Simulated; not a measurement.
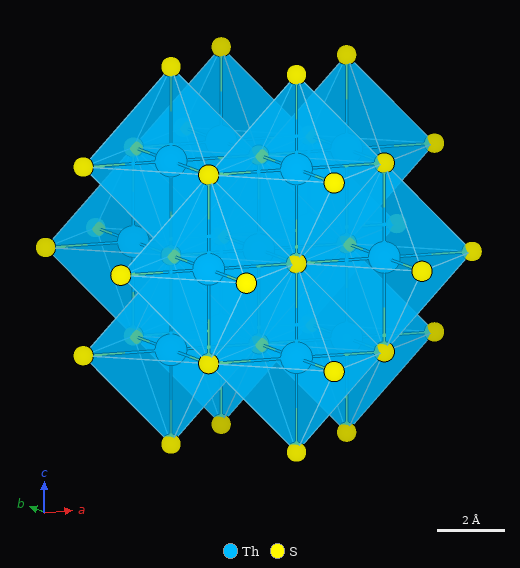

Reference structure: a crystal of ThS (built on the rocksalt type). A polyhedral model of the conventional cell (4 times the calculation's cell), seen slightly off an axis. Lengths and directions refer to the drawn axes.

These are results of an electronic-structure code, DFT r2SCAN, scalar-relativistic, plane waves, PAW, not measurements. (plane-wave cutoff 500 eV; k-point mesh 10 × 10 × 10; occupations gaussian; smearing width 0.05 eV; no spin polarisation)

Change: All lengths are scaled by +2.3 % (volume +7.0 %), the atoms keeping their fractional coordinates. No relaxation follows.

> What is the effect?

Energy change: +39.0 meV per atom. Pressure: 0.0 GPa before, −7.1 GPa after. All forces vanish by symmetry. Some distances before and after: S–Th 2.861 → 2.926 Å. The space group stays Fm-3m (No. 225).

The changed structure in the same view:

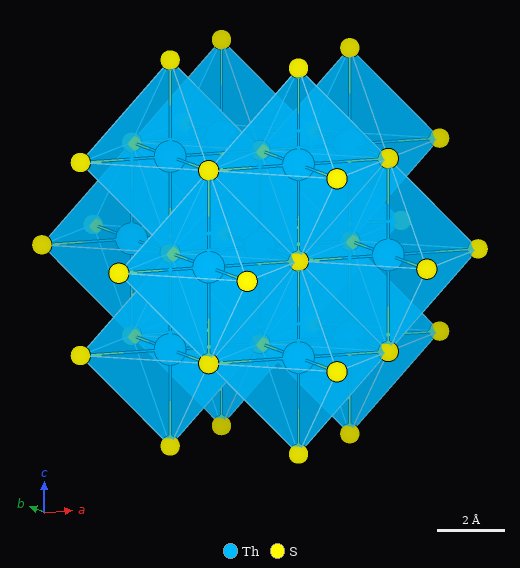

Wall time of the runs with 2 atoms in the input: r2SCAN single point, 2.5 s; r2SCAN elastic-constant run, 31 s. They ran on 2 threads (processor not recorded). The times give a sense of scale, and aren't a controlled comparison. The program was a development build.
